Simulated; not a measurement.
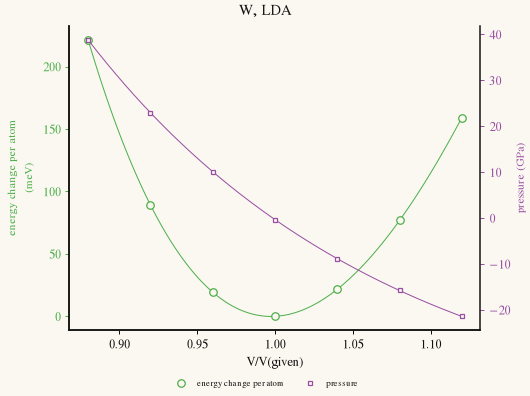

Plotted: energy change per atom and pressure against V/V(given) for W, space group Pm-3m (No. 221).

Cell as given: a = 2.593 Å, b = 2.593 Å, c = 2.593 Å, α = 90.00°, β = 90.00°, γ = 90.00°; 1 atom.

Method: plane-wave DFT, scalar-relativistic PAW made under PBE with cores redone for the functional, no dispersion; the given relaxed cell is scaled uniformly, energy at zero smearing counts from the unscaled cell, pressure at the given Fermi-Dirac smearing is positive in compression. Level: LDA, no spin polarisation.

wave cutoff 420 eV; smearing width 0.1 eV; k mesh 14×14×14.

V(given) is 17.43 Å³/atom.

Question: How stiff is the solid, and where is its volume at rest?

Answer: A third-order Birch–Murnaghan fit gives V0 = 17.39 Å³/atom, B0 = 237 GPa and B′ = 4.1.

Question: What does the pressure do across the range?

Answer: It falls from 38.81 GPa at V/V(given) 0.88 to −21.44 GPa at 1.12, and changes sign near 1.00.

Time and hardware: 7 timed runs behind this needed 0.53 to 0.8 s of wall time each (median 0.63 s), on 2 threads of Intel Xeon Platinum 8559C (Emerald Rapids). The hosts were shared, so the times are rough. The program was a development build.
